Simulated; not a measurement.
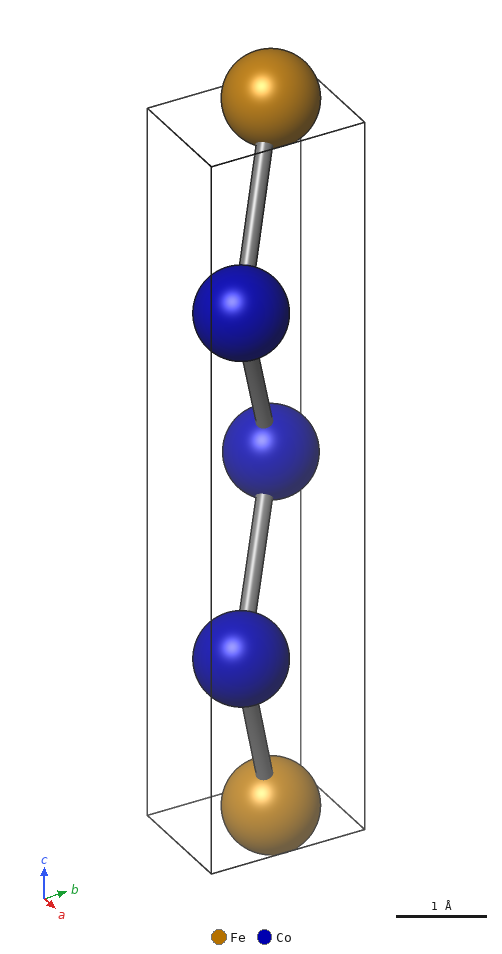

Shown here is a ball-and-stick view of the crystal, taken slightly off an axis. The conventional unit cell is drawn as a box. Cell: a = 2.50 Å, b = 2.50 Å, c = 8.22 Å, α = 90.00°, β = 90.00°, γ = 120.00°.

The initial geometry was a structure type filled with these elements by a generator (whether the compound takes this form wasn't checked). Earlier steps of the study may have refined or changed the cell and positions. An electronic-structure calculation with the program was run on it.

Q: Caption:

A: The material is FeCo₃. The symmetry is that of P-6m2 (No. 187), on a primitive hexagonal lattice. Atoms per cell: 4 (1 Fe, 3 Co). The coordination shell of Fe holds six Fe and six Co in an anticuboctahedral arrangement (about 2.5 Å to Fe, 2.5 Å to Co). Co takes two kinds of site: 1d with twelve Co in an anticuboctahedral arrangement at about 2.5 Å; 2i with nine Co and three Fe in an anticuboctahedral arrangement (about 2.5 Å to Co, 2.5 Å to Fe). The bonds build a three-dimensional framework.

Setup: DFT PBE, scalar-relativistic, plane waves, PAW; 420 eV cutoff, k-points on a 24×24×6 grid, Gaussian smearing of 0.1 eV, collinear spins.

Q: Which atoms carry magnetic moments in this run, and how do they order?

A: The state reached is ferromagnetic. Sizes: Fe 2.4 μB and Co 1.7 μB; net moment 7.2 μB in the run's cell of 4 atoms.

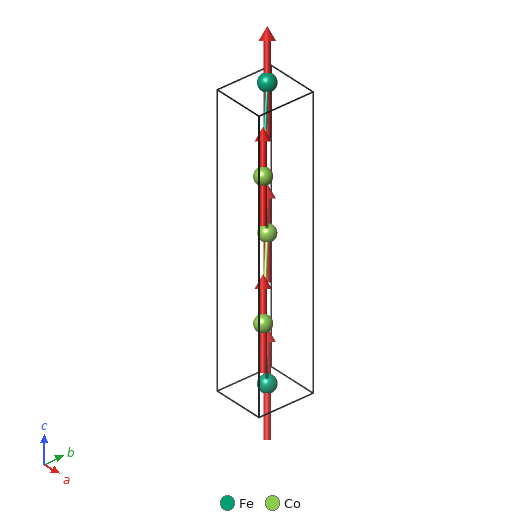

Site moments above 0.25 μB as arrows, small induced ones on non-metal atoms left out (red along the largest or up, blue against, purple across). The run's cell of 4 atoms is drawn.

Q: Classify it as metallic or gapped, with the value.

A: No gap: in this calculation bands cross the Fermi level.

Q: List the Bader charges.

A: Fe +0.09 e; Co -0.05 to 0.00 e.

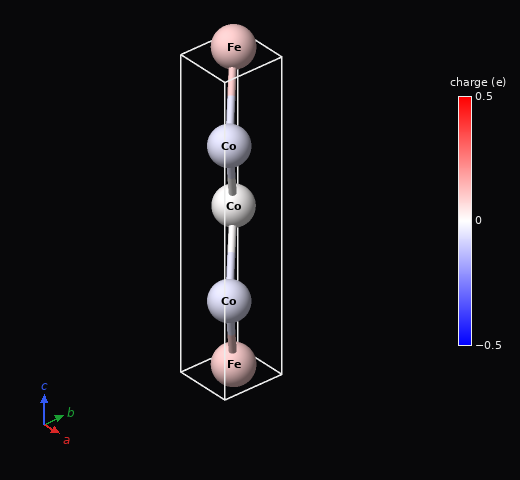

The atoms coloured by those charges. The run's cell of 4 atoms is drawn.

Q: Is this an equilibrium geometry for the method given?

A: Yes. All forces vanish to within 0.01 eV/Å. The pressure is 0.0 GPa, close to zero.

Timing: the run behind this (4 atoms in its input, 2 SCF iterations) took 77 s on 4 threads of Intel Xeon at 2.7 GHz, with a peak memory of 0.97 GiB. Launch command: `dft run input.yaml --threads 4 --pin off --max-ram 8192MiB --backend cpu --events-out ev --progress --plain --runs-dir out`. The host was shared, so the time is rough. The program was a development build.
